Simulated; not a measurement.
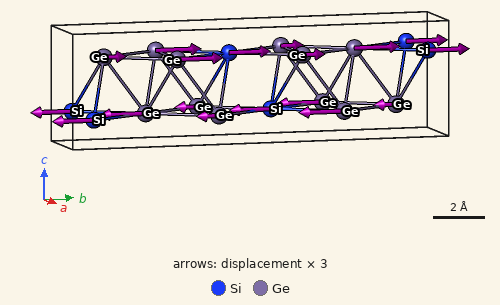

A relaxation of solid SiGe2 (a generated structure, set up in Cmcm) (coarse preliminary run). The starting structure is drawn; purple arrows show the displacements (the part carried along by the change of the cell is left out), 3 times their true length.

Style: ball-and-stick. Shown: the conventional cell (2 times the calculation's cell), slightly off an axis. Lengths and directions refer to the drawn axes.

Computed with DFT PBE, scalar-relativistic, plane waves, PAW. Settings: plane-wave cutoff 420 eV; k-point mesh 6 × 6 × 4; occupations gaussian; smearing width 0.1 eV; no spin polarisation; cell and atoms relaxed; force threshold 0.04 eV/Å; at most 70 steps.

**What happened in the run?**

The largest moves relative to the cell, 0.64 Å, are those of Ge atoms. Largest moves by element: Ge 0.64 Å, Si 0.58 Å. The volume changes by +1.2 %, with a 2.995 → 2.896 Å (−3.3 %), b 15.564 → 15.134 Å (−2.8 %), c 4.613 → 4.967 Å (+7.7 %). Some distances before and after: Ge–Ge 2.883 → 3.573 Å, Ge–Si 2.883 → 3.363 Å, Si–Si 2.883 → 2.537 Å, Ge–Si 2.995 → 2.688 Å. Among the angles between lasting bonds that change: Ge–Ge–Ge 106.3° → 147.8°. The space group stays Cmcm (No. 63). After 9 accepted moves (11 points after the start) the energy has fallen by 0.632 eV per cell of the calculation. Largest force component: 0.55 eV/Å at the start, 0.0097 eV/Å at the end. Pressure: 0.03 GPa at the start and 0.07 GPa at the end. The line search rejected the trial step at point 7 of the run, counted from 0. The SCF was repeated once at an unchanged geometry on a basis and grid sized afresh for the cell, which shifted the energy by 1.3 meV per cell of the calculation at most.

The PBE cell relaxation behind this (6 atoms in its input) took 2.1 min of wall time on one thread of Arm Neoverse V1, with a peak memory of 0.43 GiB. Launch command: `dft run input.yaml --threads 1 --pin off --max-ram 2560MiB --backend cpu --events-out ev --progress --plain --runs-dir out`. The host was shared, so the time is rough. The program was a development build.
